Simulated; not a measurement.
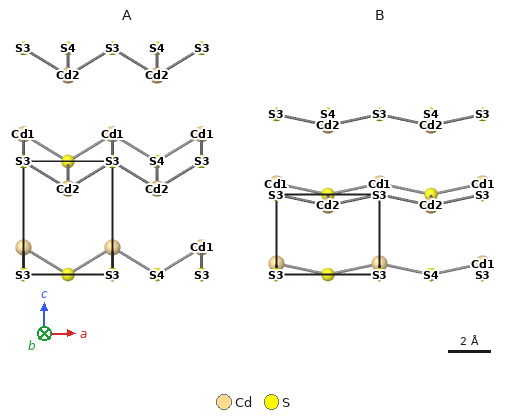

Two geometries of solid CdS (a generated structure, set up in P4/nmm), drawn at one scale. One is the start of a relaxation, the other its converged end. A ball-and-stick model of the cell of the calculation, repeated 2 × 1 × 2 with one cell outlined, seen along the b axis.

Level of theory: DFT, LDA, PAW with the program's default frozen-core files, scalar-relativistic. (plane-wave cutoff 420 eV; k-point mesh 10 × 10 × 8; occupations fermi dirac; smearing width 0.08 eV; no spin polarisation; cell and atoms relaxed; force threshold 0.005 eV/Å; at most 80 steps)

> Which of the two is the end point?

Structure B is the relaxed one. Case: cell and atoms relaxed from a first guess. After 14 accepted moves (16 points after the start) the energy has fallen by 471 meV per atom. Largest force component: 0.2 eV/Å at the start, 0.00031 eV/Å at the end. Pressure: 5.14 GPa at the start and 0.00 GPa at the end. At 2 points the geometry stayed and the basis and grid were re-selected for the new cell (energy shift of 6.0 meV per atom at most each time). The largest moves relative to the cell, 0.40 Å, are those of Cd1 and Cd2. Cd1 goes along −c. S stays in place. The volume changes by −5.3 %, with a = b 4.308 → 4.985 Å (+15.7 %), c 5.472 → 3.872 Å (−29.2 %). Among the contacts that change: Cd1–S3 2.523 → 2.548 Å. Among the angles between lasting bonds that change: S3–Cd1–S3 117.3° → 156.0°, Cd1–S3–Cd1 117.3° → 156.0°, S3–Cd1–S4 74.3° → 87.5°. The space group stays P4/nmm (No. 129).

Time and hardware: the run behind this (4 atoms in its input) needed 2.6 min on one thread of Intel Xeon Platinum 8488C (Sapphire Rapids), with a peak memory of 0.58 GiB. Command: `dft run input.yaml --threads 1 --pin off --max-ram 3072MiB --backend cpu --events-out ev --progress --plain --runs-dir out`. The host was shared with other jobs. The program was a development build.
